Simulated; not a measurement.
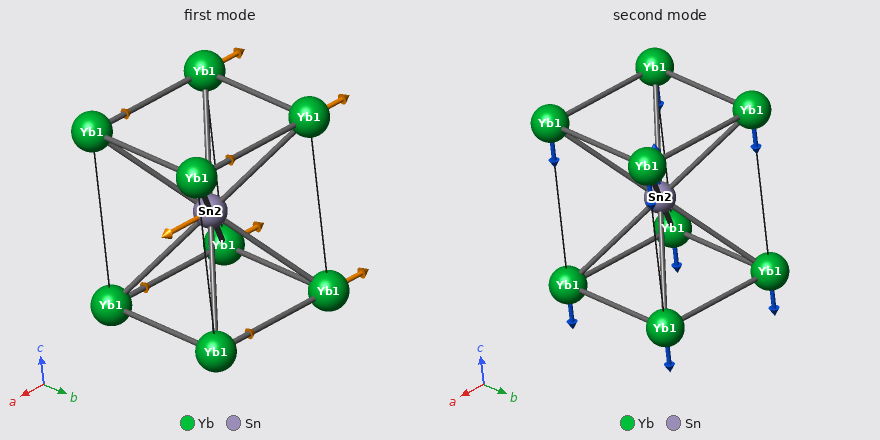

The system is YbSn (P4/mmm, No. 123; 2 atoms in the cell); the picture shows the reference structure; its two panels give the patterns of the first and the second mode as arrows. The energy is mapped over two normal modes frozen in (zone-centre modes of the 2-atom cell of this scan). Coordinates scanned: (1) amplitude of mode 4 (101 cm⁻¹), largest displacement; (2) amplitude of mode 6 (133 cm⁻¹), largest displacement. Nothing is relaxed (the cell and all other modes fixed). Grid: 9 × 9 points; 25 points were computed and 56 follow by symmetry. Points are written as (first, second). All energies are given in meV per cell relative to the lowest grid point. Level of theory: DFT PBEsol, scalar-relativistic, plane waves, PAW. Settings: cutoff 420 eV, k-mesh 14×14×10 in the order of the run's cell vectors, gaussian smearing 0.15 eV, no spin polarisation.

Its coordinates:

```xyz
2
Lattice="3.3988 0.0000 0.0000 0.0000 3.3988 0.0000 0.0000 0.0000 4.3990" Properties=species:S:1:pos:R:3 pbc="T T T"
Yb    0.0000    0.0000    0.0000
Sn    1.6994    1.6994    2.1995
```

The input of one point:

```yaml
crystal:
  lattice:
    - [3.3987954699, 0.0, 0.0]
    - [0.0, 3.3987954699, 0.0]
    - [0.0, 0.0, 4.3989803339]
  atoms:
    - { symbol: Yb, position: [0.0, 0.0, 0.0] }
    - { symbol: Sn, position: [0.5, 0.5, 0.5] }
basis:
  ecutwfc: 420
kpoints:
  mp_grid: { grid: [14, 14, 10] }
hamiltonian:
  xc: pbesol
scf:
  occupations: { method: gaussian, width: 0.15 }
output:
  forces: true
  stress: true
  eigenvalues: true
  write_density: true
  write_potential: true
  elf: true
  volumetric_format: npy
```

Range: amplitude of mode 4 (101 cm⁻¹), largest displacement from −0.201 to 0.201 Å; amplitude of mode 6 (133 cm⁻¹), largest displacement from −0.096 to 0.096 Å.

### What will the energy surface look like?

The lowest grid point is at (0.000 Å, 0.000 Å). It is the only kind of minimum in the scanned range. The highest grid point, (−0.201 Å, −0.096 Å), lies 219 meV above the lowest.

| second ↓, first → | −0.201 | −0.151 | −0.101 | −0.050 | 0.000 | 0.050 | 0.101 | 0.151 | 0.201 |
| --- | --- | --- | --- | --- | --- | --- | --- | --- | --- |
| 0.096 | 219 | 150 | 100 | 70 | 59 | 70 | 100 | 150 | 219 |
| 0.072 | 188 | 121 | 73 | 43 | 34 | 43 | 73 | 121 | 188 |
| 0.048 | 166 | 101 | 53 | 25 | 15 | 25 | 53 | 101 | 166 |
| 0.024 | 152 | 88 | 41 | 13 | 4 | 13 | 41 | 88 | 152 |
| 0.000 | 148 | 84 | 37 | 9 | 0 | 9 | 37 | 84 | 148 |
| −0.024 | 152 | 88 | 41 | 13 | 4 | 13 | 41 | 88 | 152 |
| −0.048 | 166 | 101 | 53 | 25 | 15 | 25 | 53 | 101 | 166 |
| −0.072 | 188 | 121 | 73 | 43 | 34 | 43 | 73 | 121 | 188 |
| −0.096 | 219 | 150 | 100 | 70 | 59 | 70 | 100 | 150 | 219 |

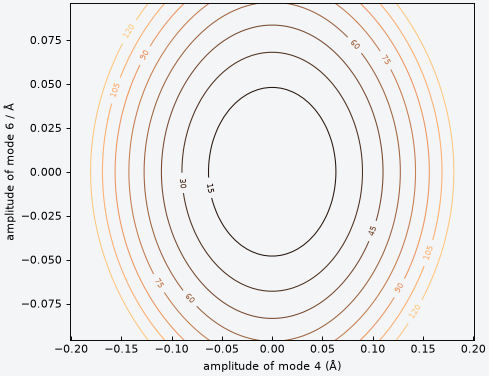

Drawn: contour lines labelled in meV (none above 120). Between grid points the surface is interpolated.

Each point was launched as `dft run input.yaml --threads 2 --pin off --max-ram 5120MiB --backend cpu --events-out ev --progress --plain --runs-dir out`. Time for the 25 points that were run: 10 min on 2 threads of Intel(R) Xeon(R) CPU @ 2.60GHz (Ice Lake), with other jobs on the host.
